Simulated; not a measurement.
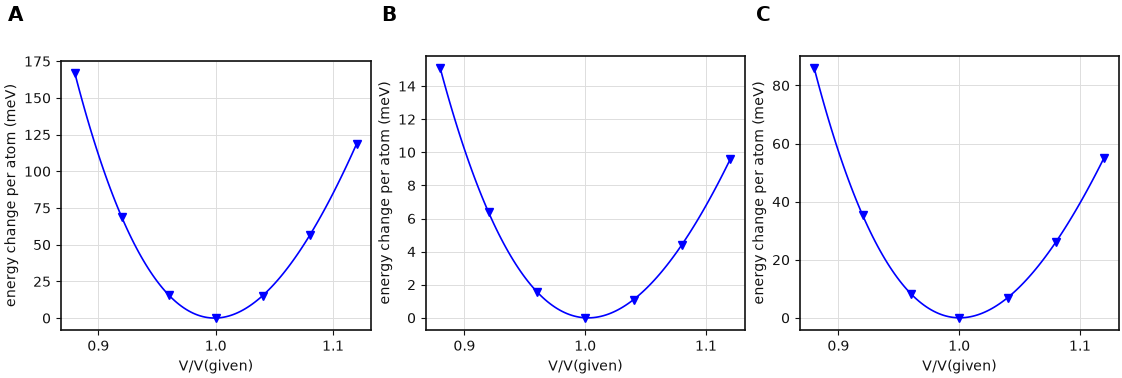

Each panel shows the energy change per atom against V/V(given) for one of these solids: Bi, Fd-3m (No. 227), 47.4 Å³/atom; K, P6_3/mmc (No. 194), 76.5 Å³/atom; Nb, P6_3/mmc (No. 194), 18.6 Å³/atom.

Calculation: plane-wave DFT, scalar-relativistic PAW made under PBE with cores redone for the functional, no dispersion; the given relaxed cell is scaled uniformly, energy at zero smearing counts from the unscaled cell, pressure at the given Fermi-Dirac smearing is positive in compression. Level: r2SCAN, no spin polarisation.

### Match the panels to the solids.

A is Nb (energy change per atom from 0 meV to 167 meV, V0 18.56 Å³/atom, B0 167 GPa); B is K (energy change per atom from 0.00 meV to 15.07 meV, V0 76.7 Å³/atom, B0 3.45 GPa); C is Bi (energy change per atom from 0.00 meV to 85.87 meV, V0 47.39 Å³/atom, B0 31.9 GPa).

Cost: 21 timed runs behind this (r2SCAN equation of state; inputs of 2 to 4 atoms) took 10 to 41 s of wall time each (median 16 s), on one thread of Intel Xeon Platinum 8259CL (Skylake/Cascade Lake). The hosts were shared, so the times are rough. The program was a development build.
